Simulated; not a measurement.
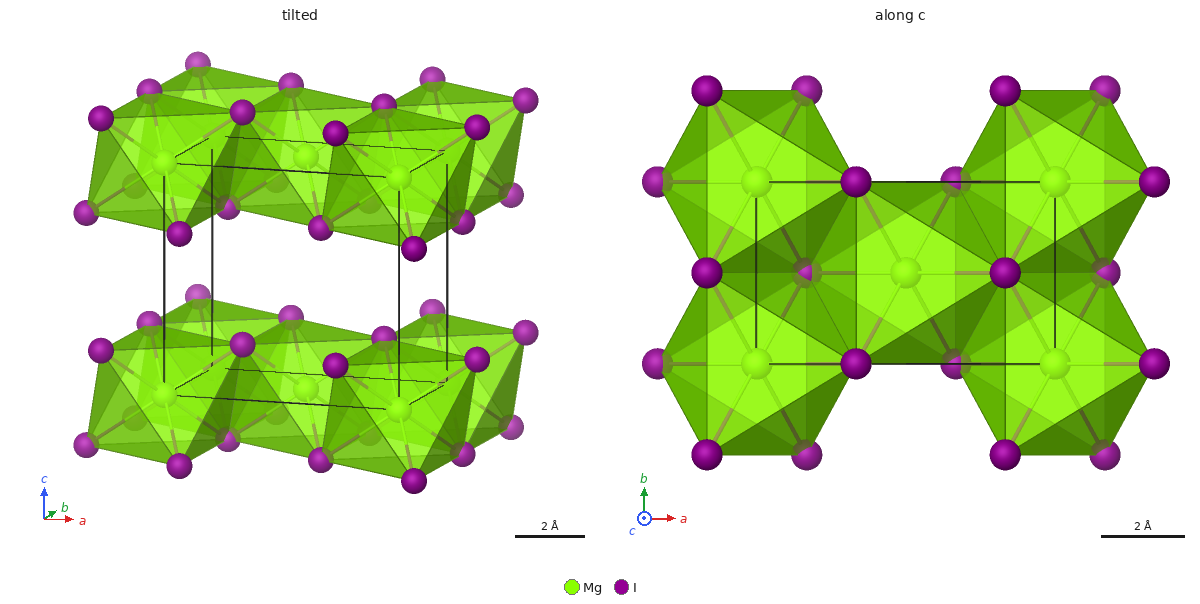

Polyhedral drawing of the structure, looking slightly off an axis and along the c axis. The wireframe shows the conventional unit cell. A few atoms beyond the faces are included.

MgI$_{2}$, space group C2/m (No. 12), a = 7.201 Å, b = 4.393 Å, c = 6.873 Å, α = 90.00°, β = 90.00°, γ = 90.00°. Origin of the cell: a structure type filled with these elements by a generator (whether the compound takes this form wasn't checked). The cell was then strained or its atoms displaced on purpose. It went into a calculation with the program.

This one geometry was computed with an electronic-structure code (DFT, plane waves, PAW) at three levels of theory: r2SCAN, HSE06 and PBE.

> How does the band gap change with the level of theory?

PBE: a gap of 3.18 eV, indirect; r2SCAN: a gap of 3.77 eV, indirect; HSE06: a gap of 4.12 eV, indirect.

> Collect the results in a table.

| level | cutoff (eV) | k-mesh of the run's cell | gap (eV) | pressure (GPa) |
| --- | --- | --- | --- | --- |
| r2SCAN | 500 | 12×12×4 | 3.77 | -0.5 |
| HSE06 | 420 | 6×6×4 | 4.12 | -0.7 |
| PBE | 420 | 12×12×4 | 3.18 | 0.0 |

Gaps are taken on the k-mesh, the band path or extra points of each run.

Wall-clock times with 3 atoms in the input: PBE single point, 7.9 s; r2SCAN single point, 17 s; HSE06 single point, 99 s. They ran on 4 threads (processor not recorded). The times give a sense of scale, and aren't a controlled comparison. The program was a development build.
